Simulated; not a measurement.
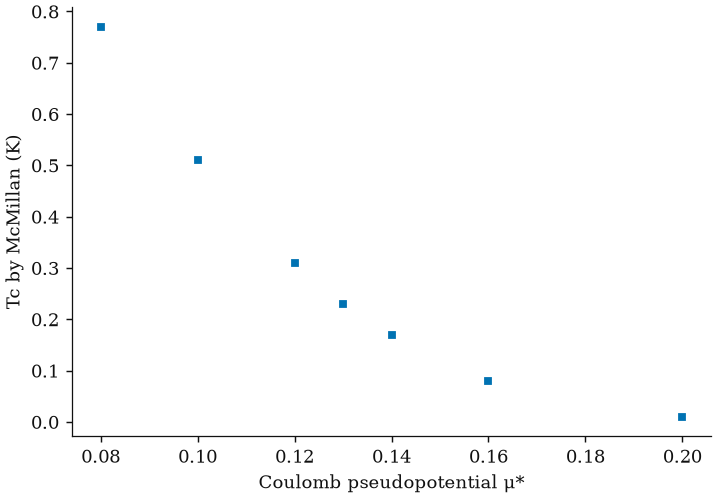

Calculation: plane-wave density functional theory, PAW datasets, Methfessel-Paxton smearing 0.2 eV: electron-phonon coupling from a displaced supercell and closed forms of the transition temperature against the Coulomb pseudopotential; spin fluctuations left out. Level: PBEsol, no spin polarisation.

```tsv
setting	value
PAW set	soft_2
wave cutoff	420 eV
k mesh	10×10×10
supercell	(2, 2, 2)
fine mesh	20×20×20
```

Cell as given: a = 4.250 Å, b = 4.250 Å, c = 3.809 Å, α = 90.00°, β = 90.00°, γ = 120.00°; 3 atoms.

Caption: Tc by McMillan against Coulomb pseudopotential μ* for LaCu₂, space group P6/mmm (No. 191) (cell built by us, not taken from a database).

The Tc by McMillan falls from 0.77 K at Coulomb pseudopotential μ* 0.08 to 0.01 K at 0.20. The electron-phonon coupling λ is 0.407. The logarithmic mean phonon energy is 9.4 meV. The density of states at the Fermi level, per spin, is 0.861 1/eV/cell.

Note: no spin-orbit coupling, which matters for these elements; not converged in the fine mesh; small supercell, couplings not converged in it.

Cost: the PBEsol phonon run behind this took 5 min (wall time) on 8 threads of AMD EPYC 7R43 (Zen 3), with a peak memory of 6.7 GiB. Command: `dft run input.yaml --threads 8 --pin off --max-ram 15360MiB --backend cpu --events-out ev --progress --plain --runs-dir out`. The host was shared with other jobs. The program was a development build.
